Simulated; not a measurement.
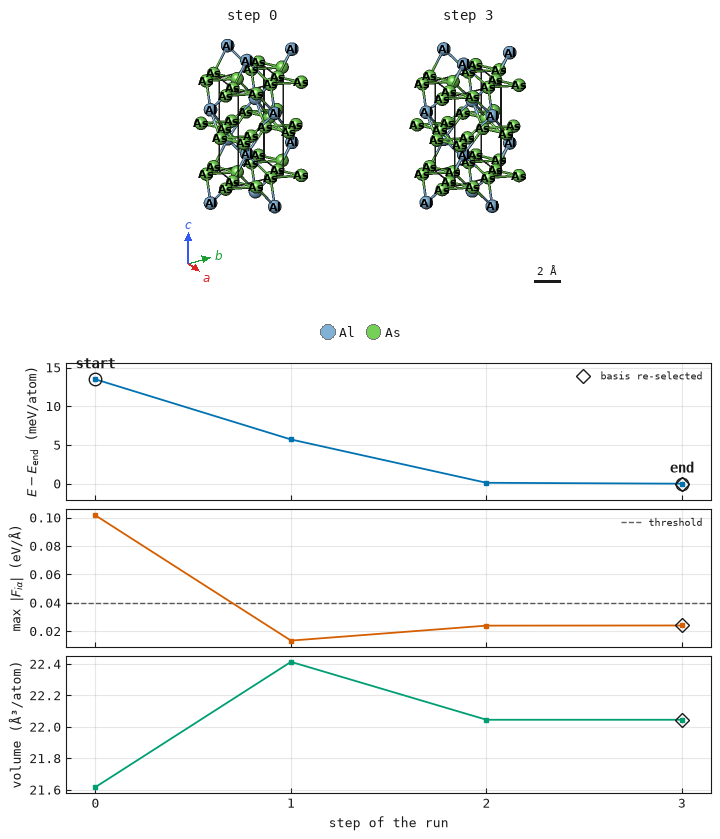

First and last geometry of a relaxation of a crystal of AlAs3 (a generated structure, set up in P6_322) (coarse preliminary run), with the history of the run. The picture is a ball-and-stick view of the cell of the calculation, seen slightly off an axis.

Theory: DFT PBE, scalar-relativistic, plane waves, PAW. Set-up: plane-wave cutoff 420 eV; k-point mesh 6 × 6 × 2; occupations gaussian; smearing width 0.1 eV; no spin polarisation; cell and atoms relaxed; force threshold 0.04 eV/Å; at most 70 steps.

**Did the run converge, and what did it change?**

It converged. The largest moves relative to the cell, 0.041 Å, are those of As atoms. Al stays in place. Cell: a = b 5.156 → 5.291 Å (+2.6 %), c 7.510 → 7.275 Å (−3.1 %). Volume +2.0 %. Among the contacts that change: Al–As 2.648 → 2.660 Å, As–As 2.512 → 2.507 Å. Bond angles that change, for instance: As–Al–As 98.9° → 94.8°, Al–As–Al 129.6° → 126.5°, As–Al–As 75.3° → 78.4°. The space group stays P6_322 (No. 182). After 2 accepted moves (3 points after the start) the energy has fallen by 13.5 meV per atom. The largest force component goes from 0.1 to 0.024 eV/Å. Pressure: 1.20 GPa at the start and −0.28 GPa at the end. The SCF was repeated once at an unchanged geometry on a basis and grid sized afresh for the cell, which shifted the energy by 0.1 meV per atom at most.

Limits of the set-up: the k-point mesh may be coarse for a cell with partly filled bands.

The PBE cell relaxation behind this (8 atoms in its input) took 49 s of wall time on one thread of Arm Neoverse V1, with a peak memory of 0.43 GiB. Launch command: `dft run input.yaml --threads 1 --pin off --max-ram 2560MiB --backend cpu --events-out ev --progress --plain --runs-dir out`. The host was shared, and the program was a development build.
